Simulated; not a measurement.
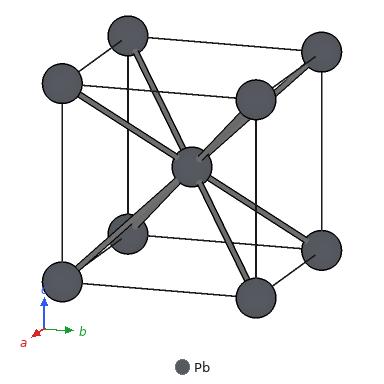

System: Pb, space group Im-3m (No. 229). The picture shows the conventional cell.

Starting cell:
```
Pb
1.0
    -1.95562    1.95562    1.95562
     1.95562   -1.95562    1.95562
     1.95562    1.95562   -1.95562
Pb
1
Direct
  0.00000 0.00000 0.00000
```

One of the inputs:
```
crystal:
  lattice:
    - [-1.9291859903, 1.9291859903, 1.9291859903]
    - [1.9291859903, -1.9291859903, 1.9291859903]
    - [1.9291859903, 1.9291859903, -1.9291859903]
  atoms:
    - { symbol: Pb, position: [0.0, 0.0, 0.0] }
hamiltonian:
  xc: pbesol
  pseudopotentials:
    kind: paw
    paw:
      Pb: "pseudopotentials/Pb.paw"
basis:
  ecutwfc: 420
  fft_grid_basis: typed
kpoints:
  mp_grid: { grid: [13, 13, 13], shift: [0, 0, 0] }
magnetization:
  spin_polarized: false
scf:
  occupations: { method: fermi_dirac, width: 0.1 }
  lower_state_search: "off"
output:
  stress: true
```

How it was computed, with an electronic-structure code: plane-wave DFT, scalar-relativistic PAW made under PBE with cores redone for the functional, no dispersion; the given relaxed cell is scaled uniformly, energy at zero smearing counts from the unscaled cell, pressure at the given Fermi-Dirac smearing is positive in compression. Level: PBEsol, no spin polarisation.

- wave cutoff: 420 eV
- smearing width: 0.1 eV
- k mesh: 13×13×13

V(given) is 29.92 Å³/atom.

Describe the result: the energy change per atom against V/V(given). The V/V(given) takes the values 0.88, 0.92, 0.96, 1.00, 1.04, 1.08, 1.12.

A third-order Birch–Murnaghan fit gives V0 = 29.88 Å³/atom, B0 = 47 GPa and B′ = 4.9. The energy change per atom is 79.38 meV at V/V(given) 0.88 and 51.61 meV at 1.12; the lowest computed point is at V/V(given) 1.00 (0.00 meV).

| V/V(given) | energy change per atom (meV) |
| --- | --- |
| 0.88 | 79.38 |
| 0.92 | 31.90 |
| 0.96 | 7.07 |
| 1.00 | 0.00 |
| 1.04 | 6.90 |
| 1.08 | 24.86 |
| 1.12 | 51.61 |

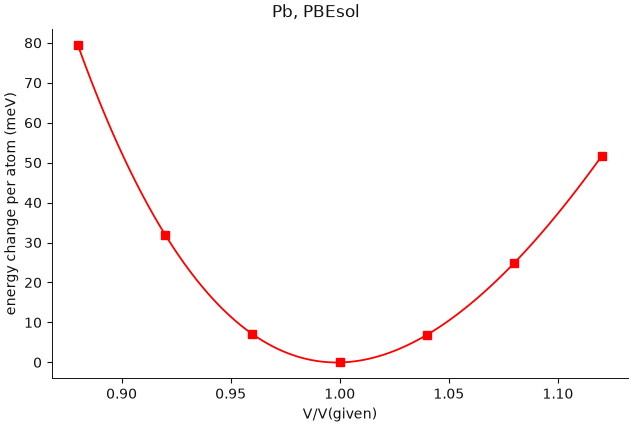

Time and hardware: 7 timed runs behind this (PBEsol equation of state) needed 0.98 to 1.6 s of wall time each (median 1.1 s), on 2 threads of Intel Xeon Platinum 8375C (Ice Lake). The hosts were shared, and the program was a development build.
